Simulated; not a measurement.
Given this structure, coordinates from a relaxation with DFT PBE, scalar-relativistic, plane waves, PAW; the starting structure was generated, so it need not be a known form of this composition, written in its standard cell:

Space group P4_2/mnm (No. 136). a = 5.299 Å, b = 5.299 Å, c = 3.020 Å, α = 90.00°, β = 90.00°, γ = 90.00°
```csv
atom,site,symmetry,x,y,z
H,4f,m.2m,0.3679,0.3679,0.0000
Se,2a,m.mm,0.0000,0.0000,0.0000
```

What does the kinematic electron diffraction pattern along [101] look like at 120 kV (B = 0.3 Å²)?

The spots form a rectangular net whose two shortest vectors correspond to d = 5.30 Å and 2.62 Å, 90.0° apart. They are 0 1 0 (itself extinct) and 1 0 -1. The pattern has symmetry 2mm. A screw axis and a glide plane both extinguish reflections such as 0 1 0, 0 3 0, 0 5 0; reflections such as 1 -3 -1, 1 3 -1, 2 -1 -2 are allowed by the space group alone, but for these atoms absent or too weak to see.

Strongest reflections with d > 0.80 Å, one of each family (|F|² from tabulated Gaussian fits of the electron scattering factors, times a small damping for the curvature of the Ewald sphere):

```json
{"hkl": "0 2 0", "d (Å)": "2.650", "I (strongest = 100)": "100"}
{"hkl": "1 0 -1", "d (Å)": "2.624", "I (strongest = 100)": "82"}
{"hkl": "1 2 -1", "d (Å)": "1.864", "I (strongest = 100)": "54"}
{"hkl": "2 0 -2", "d (Å)": "1.312", "I (strongest = 100)": "23"}
{"hkl": "1 4 -1", "d (Å)": "1.183", "I (strongest = 100)": "21"}
{"hkl": "0 4 0", "d (Å)": "1.325", "I (strongest = 100)": "18"}
```

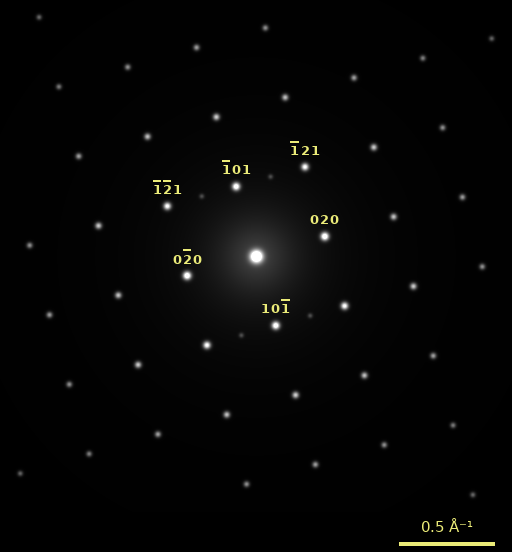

Calculated pattern, seen from the source side with [101] pointing towards the source.

A run of the PBE cell relaxation behind this (6 atoms in its input) took 52 s of wall time on one thread of AMD EPYC 9R45 (Zen 5), with a peak memory of 0.52 GiB. The command was `dft run input.yaml --threads 1 --pin off --max-ram 2560MiB --backend cpu --events-out ev --progress --plain --runs-dir out`. The host was shared, and the program was a development build.
